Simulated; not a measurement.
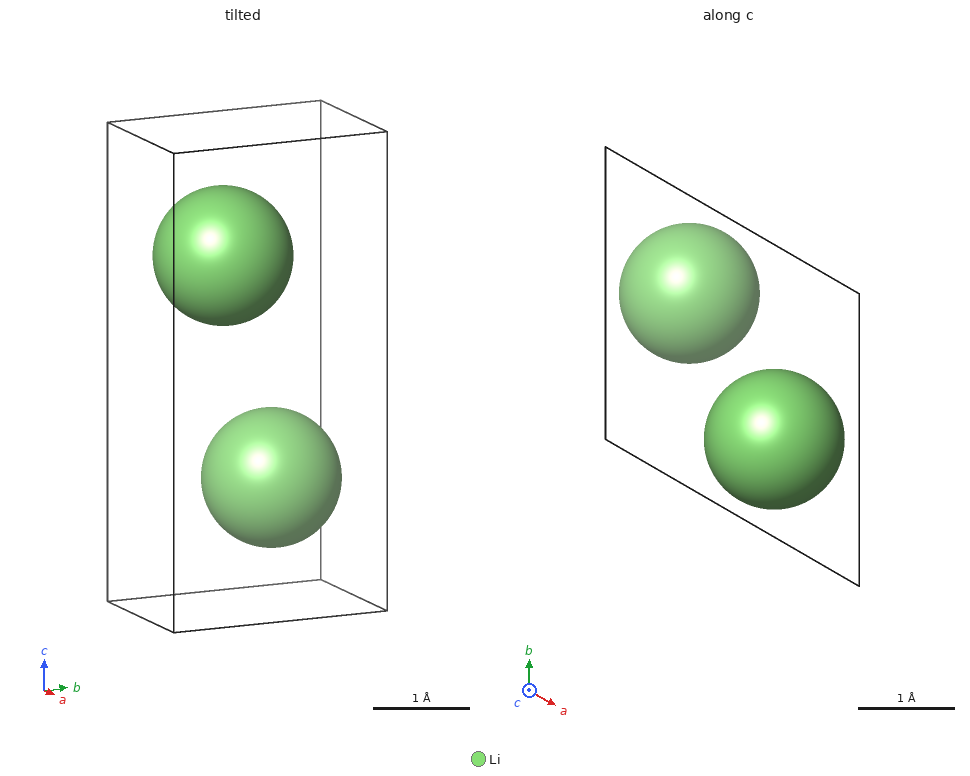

Spheres-only model, viewed slightly off an axis and along the c axis. The edges of the unit cell are marked.

Li, a = 3.054 Å, b = 3.047 Å, c = 5.022 Å, α = 90.00°, β = 90.00°, γ = 120.08°. Strictly the space group is Cmcm (No. 63, within 0.01 Å). It is a distorted form of a primitive hexagonal structure, space group P6_3/mmc (No. 194) within 0.25 Å: hexagonal close-packed (Mg type). The structure comes from a random cell made by a generator, so it need not be a real form of the element. Earlier steps of the study, as a rule a relaxation of our own, may have changed the cell and positions, so they can lie some per cent off the listed ones. It went into a calculation with the program.

This one geometry was computed with an electronic-structure code (DFT, plane waves, PAW) at three levels of theory: LDA, PBE and r2SCAN.

> How does the band gap change with the level of theory?

All levels give a metal.

> Collect the results in a table.

| level | cutoff (eV) | k-mesh of the run's cell | gap (eV) | pressure (GPa) |
| --- | --- | --- | --- | --- |
| LDA | 420 | 20×20×12 | metal | -0.9 |
| PBE | 420 | 20×20×12 | metal | 0.0 |
| r2SCAN | 500 | 20×20×12 | metal | 0.5 |

Gaps are taken on the k-mesh, the band path or extra points of each run.

Wall-clock times with 2 atoms in the input: LDA single point, 2 min; PBE single point, 2.4 min; r2SCAN single point, 6.5 min. They ran on one thread of Intel Xeon at 2.7 GHz. Each time covers all that its run computed. The hosts were shared, so the times are rough. The program was a development build.
